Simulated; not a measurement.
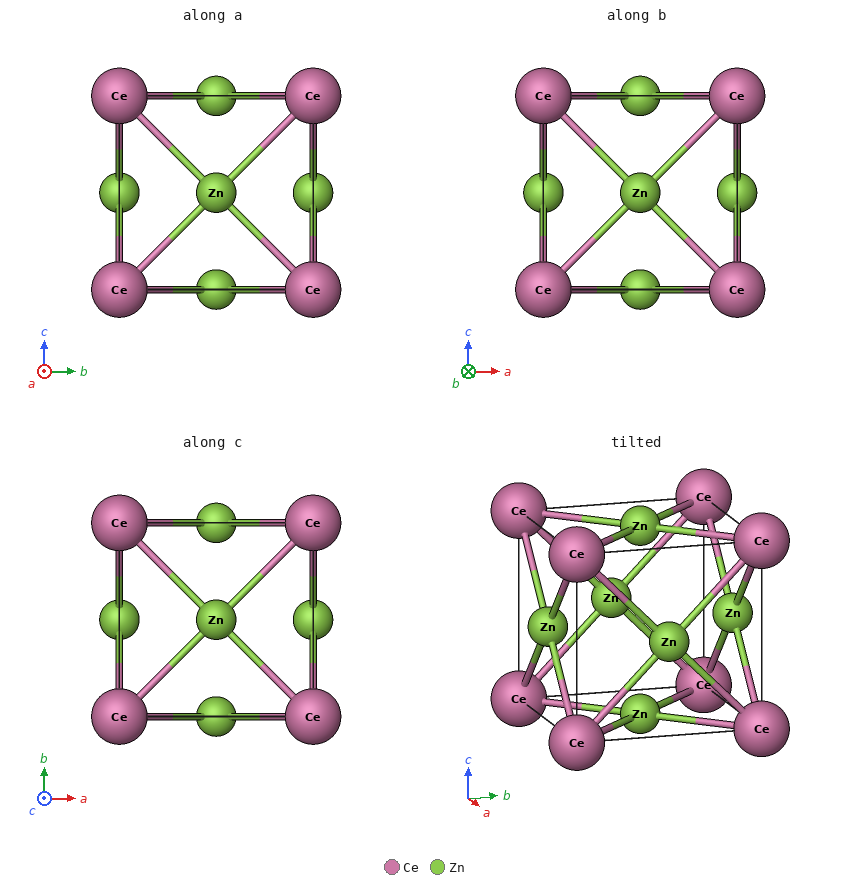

A ball-and-stick rendering, viewed along the a axis, along the b axis, along the c axis and slightly off an axis. The edges of the conventional unit cell are marked.

Lattice parameters: a = 4.370 Å, b = 4.370 Å, c = 4.370 Å, α = 90.00°, β = 90.00°, γ = 90.00°. Put a along x and b in the xy plane.

### Record the structure as a POSCAR file.

```
Ce Zn
1.0
     4.370    0.000    0.000
     0.000    4.370    0.000
     0.000    0.000    4.370
Ce Zn
1 3
Direct
  0.0000 0.0000 0.0000
  0.0000 0.5000 0.5000
  0.5000 0.5000 0.0000
  0.5000 0.0000 0.5000
```

Origin of the cell: a structure type filled with these elements by a generator (whether the compound takes this form wasn't checked). Earlier steps of the study, as a rule a relaxation of our own, may have changed the cell and positions, so they can lie some per cent off the listed ones. A calculation with the program used it as input.

Timing: the PBE single point behind this (8 atoms in its input) took 9.9 s of wall time on 2 threads of AMD EPYC 9R45 (Zen 5), with a peak memory of 0.83 GiB. The host was shared, and the program was a development build.
